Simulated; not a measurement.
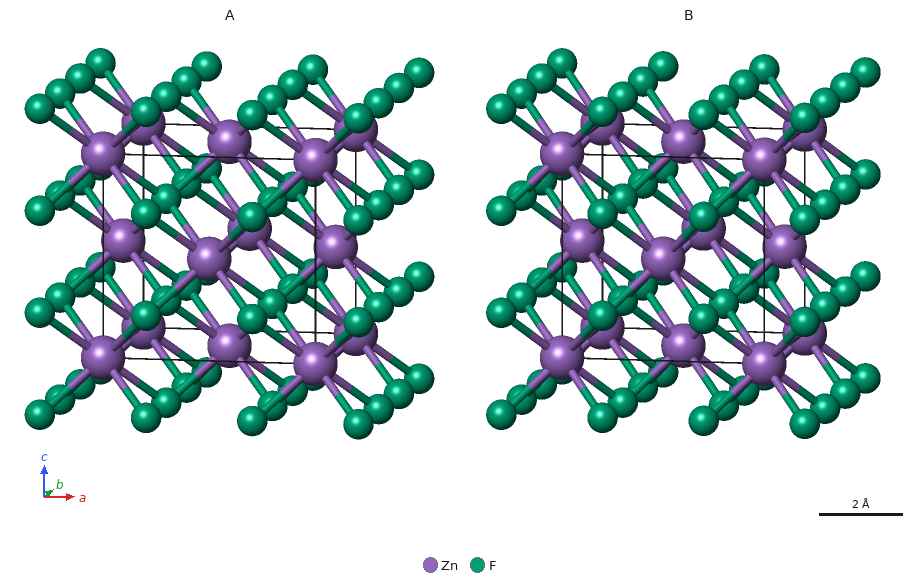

Two geometries of a crystal of ZnF₂ (built on the fluorite type) at its r2SCAN-relaxed geometry: one is the relaxed structure, the other was perturbed away from it. The picture is a ball-and-stick view of the conventional cell (4 times the calculation's cell), seen slightly off an axis. Lengths and directions refer to the drawn axes.

Level of theory: DFT, r2SCAN, plane waves, PAW. (plane-wave cutoff 500 eV; k-point mesh 8 × 8 × 8; occupations fixed; no spin polarisation)

### Which is the distorted one, and what does the distortion cost?

Structure A is the perturbed one. The cell is strained by +5.0 % along a and none across it (volume +5.0 %). The atoms were relaxed with r2SCAN under that strain, and this is a single point on that geometry. Energy change: +21.3 meV per atom. Pressure: 0.0 GPa before, −5.9 GPa after. The principal stresses (compression positive) are −12.7 GPa along a and −2.6 GPa across it. All forces vanish by symmetry. Some distances before and after: F–Zn 2.159 → 2.195 Å. The space group (tolerance 0.01 Å) goes from Fm-3m (No. 225) to I4/mmm (No. 139).

Of two timed runs behind this (r2SCAN single point; inputs of 3 atoms), the shorter took 2.2 s of wall time and the longer 3.2 s, on 4 threads of Arm Neoverse N1. Launch command: `dft run input.yaml --threads 4 --pin off --max-ram 4608MiB --backend cpu --events-out ev --progress --plain --runs-dir out`. The hosts were shared with other jobs. The program was a development build.
